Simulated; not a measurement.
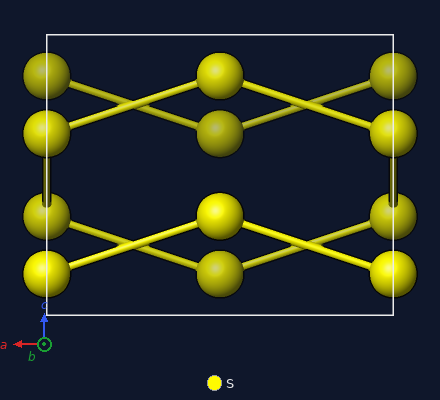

The structure, seen along [010]; the drawing may span several cells.

Structure (in its standard cell), the end point of a relaxation with the program, DFT PBEsol, scalar-relativistic, plane waves, PAW; the starting structure was generated, so it need not be a known form of this composition:

```yaml
crystal:
  lattice:
    - [4.59941, 0.00000, 0.00000]
    - [0.00000, 8.96550, 0.00000]
    - [0.00000, 0.00000, 3.72439]
  atoms:
    - { symbol: S, position: [0.50000, 0.40157, 0.14724] }
    - { symbol: S, position: [0.00000, 0.40157, 0.35276] }
    - { symbol: S, position: [0.00000, 0.09843, 0.85276] }
    - { symbol: S, position: [0.50000, 0.09843, 0.64724] }
    - { symbol: S, position: [0.00000, 0.90157, 0.14724] }
    - { symbol: S, position: [0.50000, 0.90157, 0.35276] }
    - { symbol: S, position: [0.50000, 0.59843, 0.85276] }
    - { symbol: S, position: [0.00000, 0.59843, 0.64724] }
```

**Predict the [010] zone-axis pattern (200 kV, kinematic, B = 0.5 Å²).**

The spots form a rectangular net whose two shortest vectors correspond to d = 2.30 Å and 1.86 Å, 90.0° apart. They are 2 0 0 and 0 0 2. The pattern has symmetry 2mm. The lattice centring (C) removes all reflections that break h + k = 2n; a glide plane extinguishes reflections such as 2 0 -1, 2 0 1, 4 0 -1; a screw axis and a glide plane both extinguish reflections such as 0 0 1, 0 0 3, 0 0 5.

Strongest reflections with d > 0.80 Å, one of each family (|F|² from tabulated Gaussian fits of the electron scattering factors, times a small damping for the curvature of the Ewald sphere):

| hkl | d (Å) | I (strongest = 100) |
| --- | --- | --- |
| 2 0 0 | 2.300 | 100 |
| 4 0 0 | 1.150 | 14 |
| 0 0 2 | 1.862 | 5 |
| 0 0 4 | 0.931 | 5 |
| 2 0 4 | 0.863 | 3 |
| 2 0 2 | 1.447 | 2 |

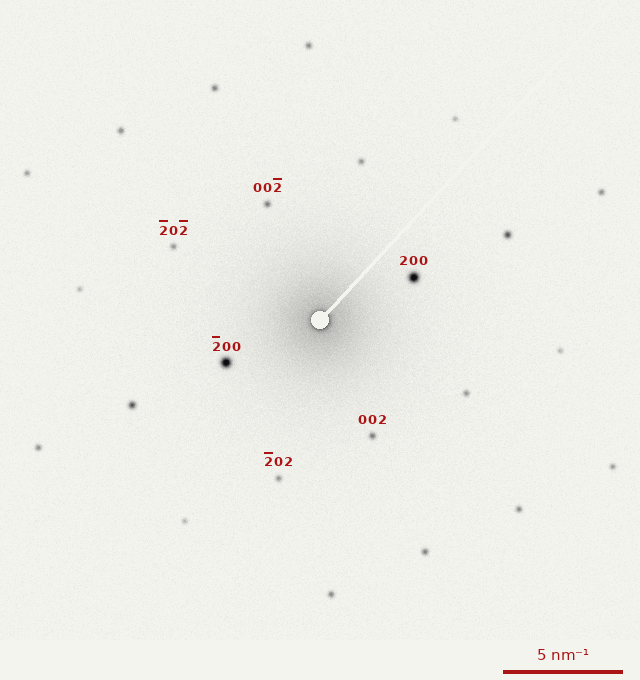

Calculated pattern, seen from the source side with [010] pointing towards the source.

The PBEsol cell relaxation behind this (4 atoms in its input) took 2 min of wall time on one thread (processor not recorded). The program was a development build.
